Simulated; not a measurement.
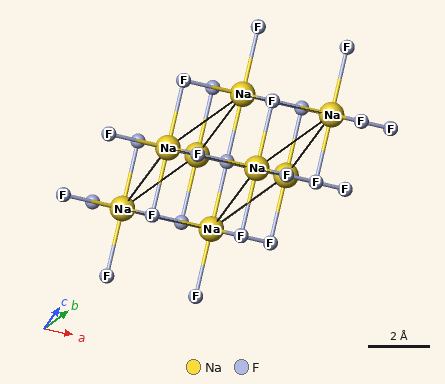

Crystal structure, ball-and-stick style, seen from a general direction. One simulation cell is framed, with atoms on its boundary repeated. A few atoms beyond the faces are included.

Input
```yaml
crystal:
  lattice:
    - [0.0, 2.2971680881, 2.2445629389]
    - [2.2971680881, 0.0, 2.2445629389]
    - [2.2971680881, 2.2971680881, 0.0]
  atoms:
    - { symbol: Na, position: [0.0, 0.0, 0.0] }
    - { symbol: F, position: [0.5, 0.5, 0.5] }
kpoints:
  mp_grid: { grid: [10, 10, 10] }
  band_path:
    path:
      - [0.0, 0.0, 0.0]
      - [0.5, 0.0, 0.5]
      - [0.625, 0.25, 0.625]
      - [0.375, 0.375, 0.75]
      - [0.5, 0.5, 0.5]
      - [0.5, 0.25, 0.75]
    npoints: 1
hamiltonian:
  xc: r2scan
scf:
  occupations: { method: fixed }
  n_extra_bands: 4
output:
  forces: true
  stress: true
  eigenvalues: true
```
Run as:
```sh
dft run input.yaml --threads 4 --pin off --max-ram 3686MiB --backend cpu --events-out ev --progress --plain --runs-dir out
```

Method: DFT, r2SCAN, plane waves, PAW; a basis cut at 500 eV, a 10×10×10 sampling of the Brillouin zone, no spin polarisation.

Q: What is the band gap, if any?

A: An insulator at this level, with a gap of 7.41 eV, direct.

Q: Which way would the volume go on relaxing?

A: The computed pressure is 1.4 GPa (compressed: it would expand). The stress isn't hydrostatic: its largest component is 3.2 GPa in size.

The structure was taken from a structure type filled with these elements by a generator (whether the compound takes this form wasn't checked). The cell was then strained or its atoms displaced on purpose. An electronic-structure calculation with the program was run on it.

The r2SCAN single point behind this (2 atoms in its input) took 1.4 s on 4 threads (processor not recorded). The program was a development build.
